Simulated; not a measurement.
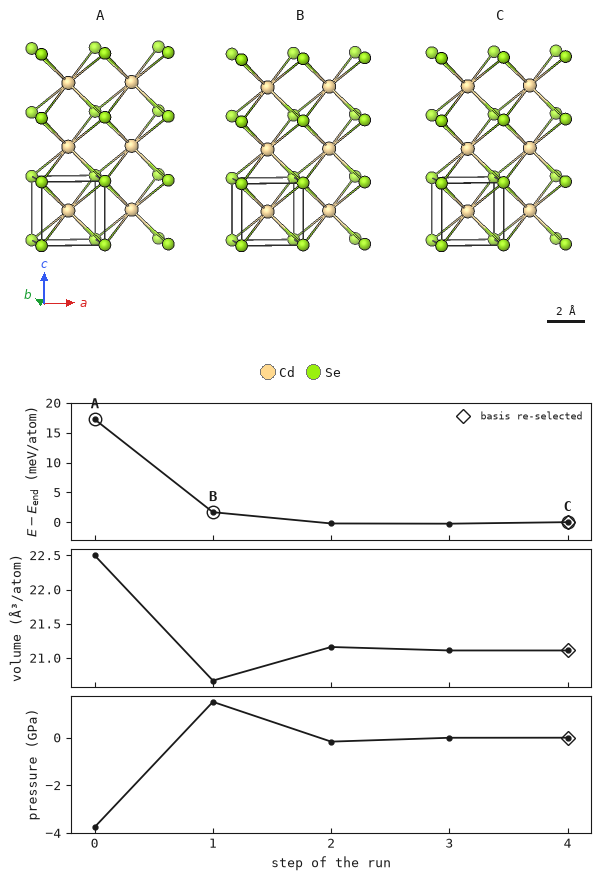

Frames of a relaxation of crystalline CdSe (a generated structure, set up in Pm-3m), marked on the history of the run. The picture is a ball-and-stick view of the cell of the calculation, repeated 2 × 1 × 3 with one cell outlined, seen from a free direction.

The run lets cell and atoms move.

Method: Kohn-Sham DFT of a periodic cell, PBEsol, built-in PAW.

The input:
```yaml
crystal:
  lattice:
    - [3.55686, 0.0, 0.0]
    - [0.0, 3.55686, 0.0]
    - [0.0, 0.0, 3.55686]
  atoms:
    - { symbol: Cd, position: [0.5, 0.5, 0.5] }
    - { symbol: Se, position: [0.0, 0.0, 0.0] }
hamiltonian:
  xc: pbesol
  pseudopotentials: { kind: paw }
kpoints:
  mp_grid: { grid: [8, 8, 8] }
scf:
  occupations: { method: fermi_dirac, width: 0.05 }
output:
  forces: true
  stress: true
  eigenvalues: true
relax:
  f_tol: 0.01
  max_steps: 40
  cell: { stress_tol: 0.05 }
```

Launched with:
```bash
dft run input.yaml --threads 2 --pin off --max-ram 5632MiB --backend cpu --events-out ev --progress --plain --runs-dir out
```

Describe the path.

Answer. After 3 accepted moves (4 points after the start) the energy has fallen by 17.2 meV per atom. All forces vanish by symmetry, so only the cell relaxes. Pressure: −3.75 GPa at the start and 0.00 GPa at the end. At 1 point the geometry stayed and the basis and grid were re-selected for the new cell (energy shift of 0.3 meV per atom at most each time). The atoms keep their places relative to the cell (all moves are under 0.005 Å). The volume changes by −6.2 %, with a = b = c 3.557 → 3.482 Å (−2.1 %). Some distances before and after: Cd–Se 3.080 → 3.016 Å. The space group stays Pm-3m (No. 221). The run took 4.4 s on 2 threads of Arm Neoverse V2 (shared host), peak memory 0.33 GiB. Energy changes below include the shifts from bases selected anew. From step 0 to 1: volume −8.1 %, energy −15.6 meV per atom. From step 1 to 4: volume +2.1 %, energy −1.7 meV per atom.

```tsv
step	E − E(0), meV/atom	pressure, GPa	volume, Å³/atom	note
0	0.00	-3.75	22.499	
1	-15.57	1.50	20.669	
2	-17.46	-0.17	21.160	
3	-17.50	-0.01	21.109	
4	-17.24	0.00	21.109	same geometry, new basis
```
